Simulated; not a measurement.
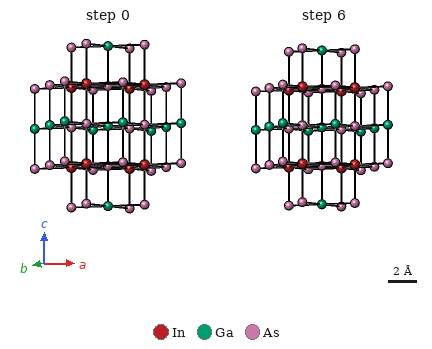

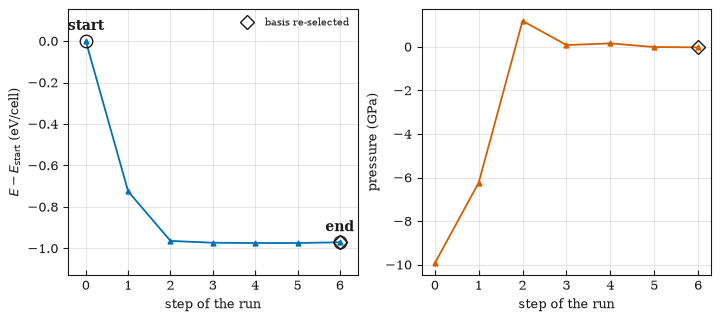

First and last geometry of a relaxation of a crystal of InGaAs$_{2}$ (built on the CaCeN2-123 type type), with the history of the run. A ball-and-stick model of the cell of the calculation, seen from a free direction.

All numbers below come from DFT, PBEsol, plane waves, PAW.

Input file:
```yaml
crystal:
  lattice:
    - [4.30509074, 0.0, 0.0]
    - [0.0, 4.30509074, 0.0]
    - [0.0, 0.0, 5.74237839]
  atoms:
    - { symbol: In, position: [0.0, 0.0, 0.0] }
    - { symbol: Ga, position: [0.5, 0.5, 0.5] }
    - { symbol: As, position: [0.0, 0.0, 0.5] }
    - { symbol: As, position: [0.5, 0.5, 0.0] }
kpoints:
  mp_grid: { grid: [6, 6, 4] }
hamiltonian:
  xc: pbesol
scf:
  occupations: { method: fermi_dirac, width: 0.03 }
relax:
  f_tol: 0.01
  cell: {}
  max_steps: 120
```

Launched with:
```bash
dft run input.yaml --threads 2 --pin off --max-ram 2211MiB --backend cpu --events-out ev --progress --plain --runs-dir out
```

Read the history and describe the run.

Answer. It converged. The energy falls by 0.971 eV per cell of the calculation in 5 accepted moves (6 points after the start). All forces vanish by symmetry, so only the cell relaxes. The pressure goes from −9.93 to −0.02 GPa. At 1 point the geometry stayed and the basis and grid were re-selected for the new cell (energy shift of 3.5 meV per cell of the calculation at most each time). No atom moves by more than 0.005 Å relative to the cell. The drawn cell changes as follows: a = b 4.305 → 3.883 Å (−9.8 %), c 5.742 → 5.521 Å (−3.9 %); the volume changes by −21.8 %. Some distances before and after: Ga2–As3 3.044 → 2.746 Å, In1–As4 3.044 → 2.746 Å, In1–As3 2.871 → 2.760 Å, Ga2–As4 2.871 → 2.760 Å. The space group stays P4/mmm (No. 123).

Timing: the PBEsol relaxation behind this (4 atoms in its input) needed 49 s (wall time) on 2 threads of Intel Xeon at 2.5 GHz (Skylake/Cascade Lake), with a peak memory of 0.48 GiB. The host was shared with other jobs. The program was a development build.
